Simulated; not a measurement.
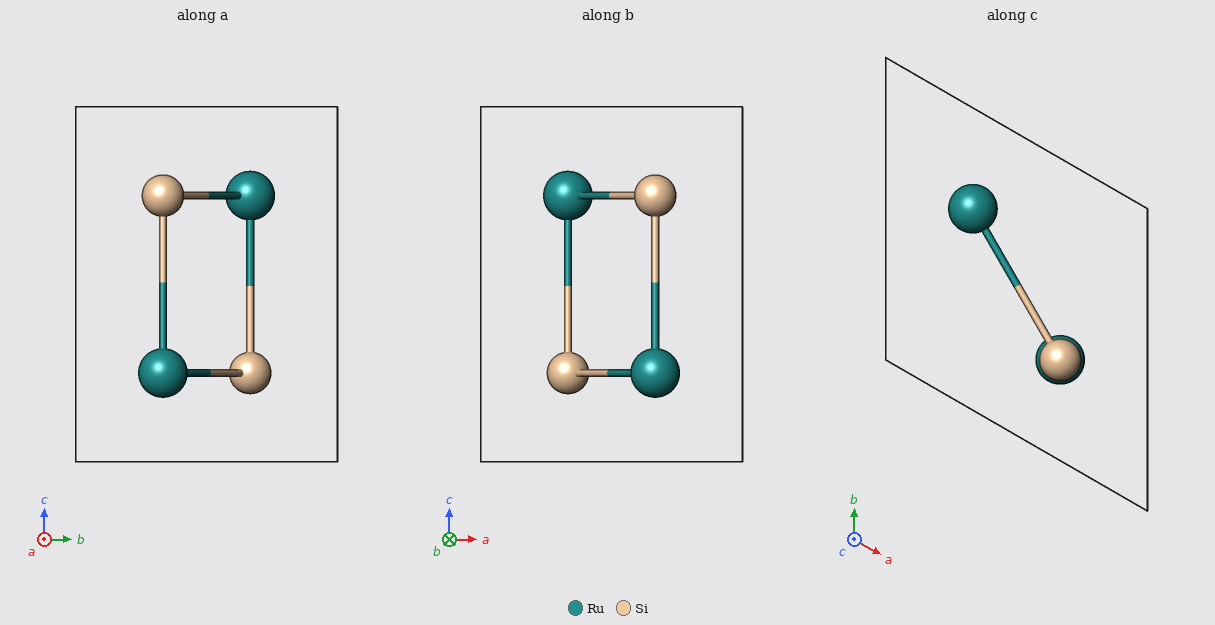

View along the a axis, along the b axis and along the c axis, drawn as a ball-and-stick model. The frame is the conventional unit cell; atoms at its boundary are shown with their periodic copies.

Lattice parameters: a = 4.0666 Å, b = 4.0666 Å, c = 4.7715 Å, α = 90.000°, β = 90.000°, γ = 120.000°.

### Record the structure as a CIF with its space group and independent sites.

```cif
data_structure
_symmetry_space_group_name_H-M 'P 63/m m c'
_symmetry_Int_Tables_number 194
_cell_length_a 4.0666
_cell_length_b 4.0666
_cell_length_c 4.7715
_cell_angle_alpha 90.000
_cell_angle_beta 90.000
_cell_angle_gamma 120.000
_cell_volume 68.33
loop_
_atom_site_label
_atom_site_type_symbol
_atom_site_symmetry_multiplicity
_atom_site_Wyckoff_symbol
_atom_site_fract_x
_atom_site_fract_y
_atom_site_fract_z
_atom_site_occupancy
Ru1 Ru 2 d 0.3333 0.6667 0.7500 1
Si1 Si 2 c 0.3333 0.6667 0.2500 1
```

The initial geometry was a structure type filled with these elements by a generator (whether the compound takes this form wasn't checked). A relaxation with the program, DFT, PBE, PAW with the program's default frozen-core files, scalar-relativistic gave the geometry drawn.

The run behind this (4 atoms in its input) took 61 s of wall time on one thread (processor not recorded). The program was a development build.
